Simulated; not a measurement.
System: MgTe, space group P6_3mc (No. 186) (cell built by us, not taken from a database).

Input file:
```
crystal:
  lattice:
    - [4.5607584131, 0.0, 0.0]
    - [-2.2803792066, 3.9497326463, 0.0]
    - [0.0, 0.0, 7.4120584723]
  atoms:
    - { symbol: Mg, position: [0.6666666667, 0.3333333333, 0.0010026503] }
    - { symbol: Mg, position: [0.3333333333, 0.6666666667, 0.5010026503] }
    - { symbol: Te, position: [0.6666666667, 0.3333333333, 0.6241973497] }
    - { symbol: Te, position: [0.3333333333, 0.6666666667, 0.1241973497] }
basis:
  ecutwfc: 420
  ecutrho_ratio: 4
kpoints:
  mp_grid: { grid: [8, 8, 6] }
hamiltonian:
  xc: pbesol
scf:
  occupations: { method: fixed }
output:
  forces: true
  stress: true
  eigenvalues: true
  polarization: {}
elastic:
  mode: relaxed_ion
  stencil: two_point
```

Run as:
```bash
dft run input.yaml --threads 4 --pin off --max-ram 9216MiB --backend cpu --events-out ev --progress --plain --runs-dir out
```

How it was computed, with an electronic-structure code: plane-wave density functional theory, PAW datasets, fixed occupations: proper piezoelectric stress tensor with relaxed ions (rows x y z of polarisation, columns xx yy zz yz xz xy, engineering shears) from finite strains and Berry phases. Level: PBEsol, no spin polarisation.

PAW set soft_2; wave cutoff 420 eV; k mesh 8×8×6.

Describe the result: the piezoelectric tensor e in Voigt notation.

The largest component is e33 = −0.261 C/m². Five components exceed 1 % of the largest: e15 = 0.098, e24 = 0.098, e31 = 0.123, e32 = 0.123, e33 = −0.261 C/m².

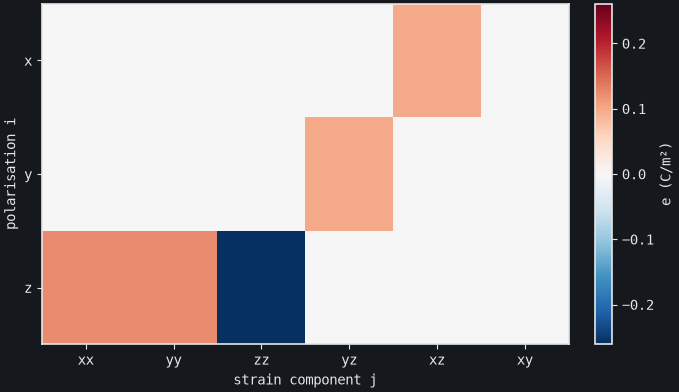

Cost: the PBEsol elastic-constant run behind this (4 atoms in its input) needed 5.8 min on 4 threads of Intel Xeon Platinum 8259CL (Skylake/Cascade Lake), with a peak memory of 0.97 GiB. The host was shared with other jobs. The program was a development build.
